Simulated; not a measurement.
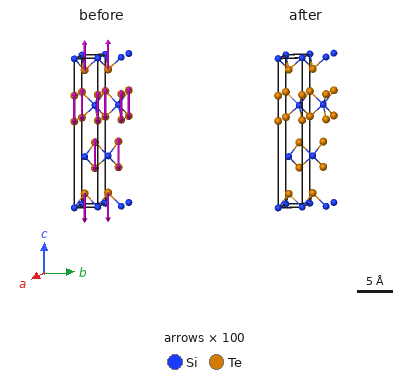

The structure of solid SiTe2 (built on the 3R (MoS2) bulk type) before (left) and after (right) a relaxation, at one scale. The purple arrows give the displacements (the part carried along by the change of the cell is left out), 100 times their true length.

Style: ball-and-stick. Shown: the conventional cell (3 times the calculation's cell), repeated 1 × 2 × 1 with one cell outlined, slightly off an axis. Lengths and directions refer to the drawn axes.

Method: DFT, r2SCAN+rVV10, plane waves, PAW. (plane-wave cutoff 500 eV; k-point mesh 8 × 8 × 8; occupations fermi dirac; smearing width 0.03 eV; no spin polarisation; cell and atoms relaxed; force threshold 0.01 eV/Å; at most 120 steps)

**Describe what moved and what it gained.**

After 3 accepted moves (5 points after the start) the energy has fallen by 10.2 meV per atom. Largest force component: 0.083 eV/Å at the start, 0.0038 eV/Å at the end. Pressure: 1.55 GPa at the start and −0.01 GPa at the end. The line search rejected the trial step at point 1 of the run, counted from 0. The SCF was repeated once at an unchanged geometry on a basis and grid sized afresh for the cell, which shifted the energy by 0.2 meV per atom at most. A Te atom moves most relative to the cell: 0.045 Å along +c. By element the largest moves are Te 0.045 Å, Si 0.001 Å. The drawn cell changes as follows: a = b 3.497 → 3.576 Å (+2.3 %), c 22.072 → 22.120 Å (+0.2 %); the volume changes by +4.8 %. Near-neighbour distances that change, for instance: Si–Te 2.783 → 2.790 Å. Bond angles that change, for instance: Te–Si–Te 86.9° → 84.4°. The space group stays R3m (No. 160). The run took 95 s on 2 threads of AMD EPYC 7B13 (Zen 3), on a shared host, peak memory 0.7 GiB.
